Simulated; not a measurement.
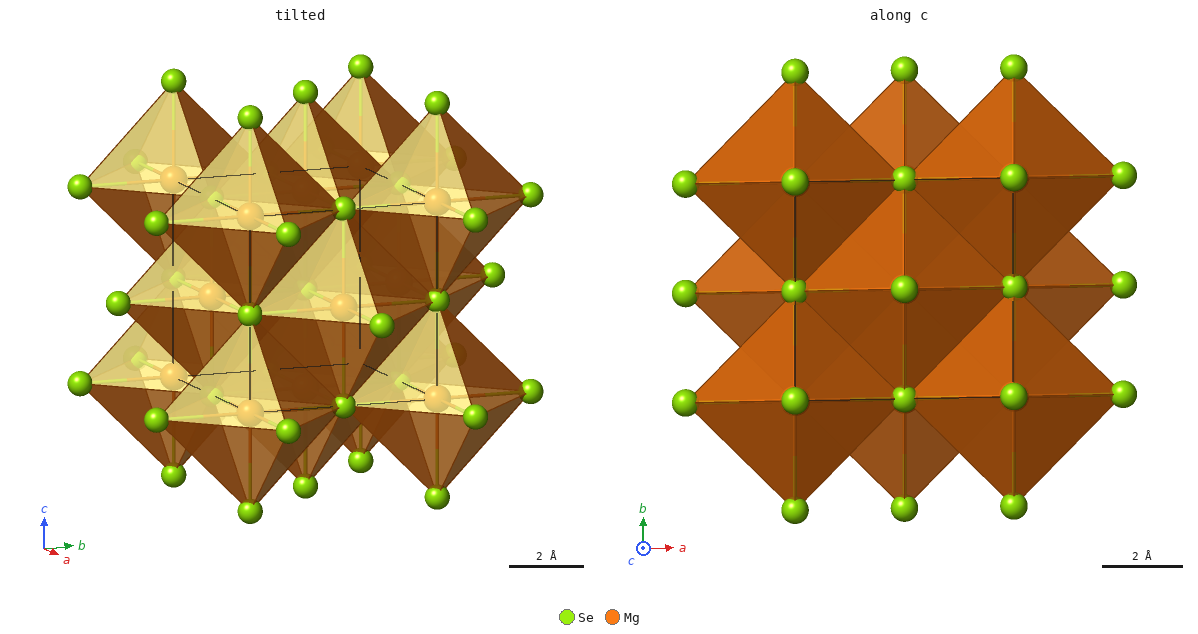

Drawn in the polyhedral manner and seen slightly off an axis and along the c axis. The frame is the drawn cell (a repeat of the simulation cell); atoms at its boundary are shown with their periodic copies. Some neighbours outside the box are added.

MgSe, a = 5.473 Å, b = 5.473 Å, c = 5.473 Å, α = 90.00°, β = 90.00°, γ = 88.87°. Strictly the space group is Immm (No. 71, within 0.01 Å). It is a distorted form of a face-centred cubic structure, space group Fm-3m (No. 225) within 0.25 Å: rock salt (NaCl type). The cell started as a structure type filled with these elements by a generator (whether the compound takes this form wasn't checked). The cell was then strained or its atoms displaced on purpose. The program was used for an electronic-structure calculation on it.

This one geometry was computed with an electronic-structure code (DFT, plane waves, PAW) at three levels of theory: HSE06, r2SCAN and PBE. It was relaxed with r2SCAN and then strained.

How does the band gap change with the level of theory?

Answer. PBE: a gap of 1.70 eV, indirect; r2SCAN: a gap of 2.37 eV, indirect; HSE06: a gap of 2.54 eV, indirect.

Collect the results in a table.

Answer.
| level | cutoff (eV) | k-mesh of the run's cell | gap (eV) | pressure (GPa) |
| --- | --- | --- | --- | --- |
| HSE06 | 420 | 6×6×6 | 2.54 | -0.2 |
| r2SCAN | 500 | 8×8×8 | 2.37 | 0.0 |
| PBE | 420 | 8×8×8 | 1.70 | 1.2 |

Gaps are taken on the k-mesh, the band path or extra points of each run.

Wall times with 2 atoms in the input: PBE single point, 2.7 s; r2SCAN single point, 5.4 s; HSE06 single point, 54 s. They ran on 4 threads (processor not recorded). Launch command: `dft run input.yaml --threads 4 --pin off --max-ram 3686MiB --backend cpu --events-out ev --progress --plain --runs-dir out`. Each time covers all that its run computed. The program was a development build.
